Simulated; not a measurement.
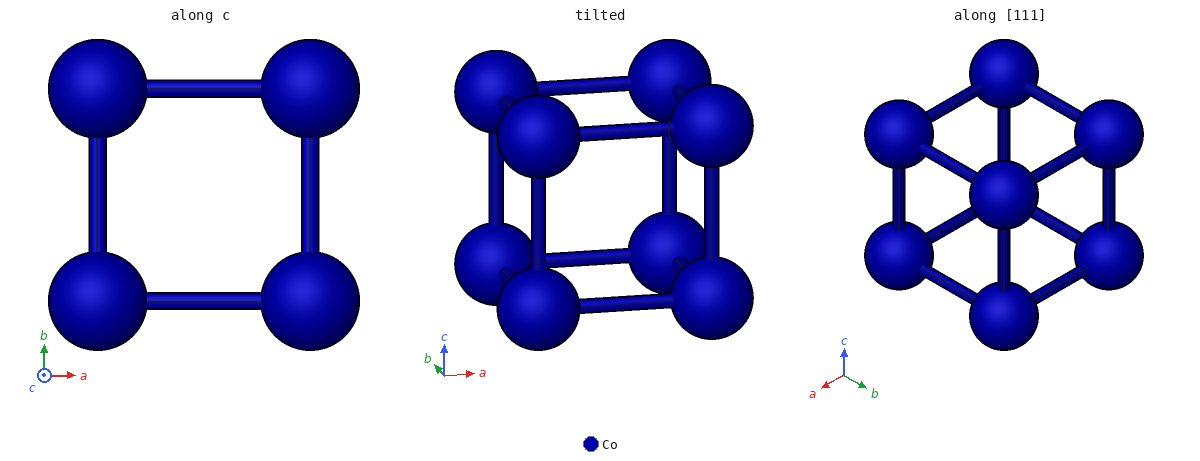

Shown here is a ball-and-stick view of the crystal, taken along the c axis, slightly off an axis and along [111]. One conventional unit cell is framed, with atoms on its boundary repeated.

Q: Give the number of atoms in the outlined cell.

A: 1 (cobalt), counting shared atoms by their share.

Q: What are the crystal system and the lattice centring?

A: Primitive cubic.

Q: Which space group does it belong to?

A: Pm-3m (No. 221), with Co on 1a.

Q: Give the prototype.

A: Simple cubic (α-Po type).

It goes back to a textbook structure type filled with this element (whether it is the usual form wasn't checked). The final geometry of a relaxation with DFT r2SCAN, scalar-relativistic, plane waves, PAW is shown.

The r2SCAN cell relaxation behind this took 2 min of wall time on one thread (processor not recorded). The program was a development build.
